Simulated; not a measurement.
System: CuCl, space group P6_3mc (No. 186), 4 atoms in the cell, wurtzite type, uniaxial (z) strain +1.5%.

```cif
data_structure
_symmetry_space_group_name_H-M 'P 1'
_symmetry_Int_Tables_number 1
_cell_length_a 3.7630
_cell_length_b 3.7630
_cell_length_c 6.3632
_cell_angle_alpha 90.000
_cell_angle_beta 90.000
_cell_angle_gamma 120.000
_cell_volume 78.03
loop_
_atom_site_label
_atom_site_type_symbol
_atom_site_fract_x
_atom_site_fract_y
_atom_site_fract_z
_atom_site_occupancy
Cu1 Cu 0.33333 0.66667 0.00643 1
Cu2 Cu 0.66667 0.33333 0.50643 1
Cl1 Cl 0.33333 0.66667 0.36857 1
Cl2 Cl 0.66667 0.33333 0.86857 1
```

DFT, r2SCAN, plane waves, PAW, no spin polarisation, 12×12×4 k mesh.

What will the density of states look like?

There is a gap; over the k points computed it is 0.98 eV (direct among those points). The upper group of valence states starts about 1.8 eV under the valence-band top, with a gap beneath it; it holds about 20 electrons a cell. Within the window shown, the tallest peak of the filled states lies 1.4 eV under the valence-band top, at about 21 states per eV and cell.

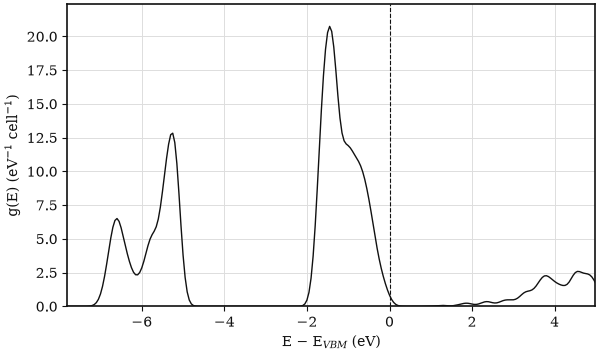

Density of states. Energies are counted from the top of the valence band. The curve is built from the levels of the k mesh with Gaussians 0.3 eV wide, which also blur the band edges.

Cost: the r2SCAN single point behind this (4 atoms in its input) took 13 s of wall time on 4 threads of Intel Xeon at 2.5 GHz (Skylake/Cascade Lake). The command was `dft run input.yaml --threads 4 --pin off --max-ram 4608MiB --backend cpu --events-out ev --progress --plain --runs-dir out`. The host was shared, and the program was a development build.
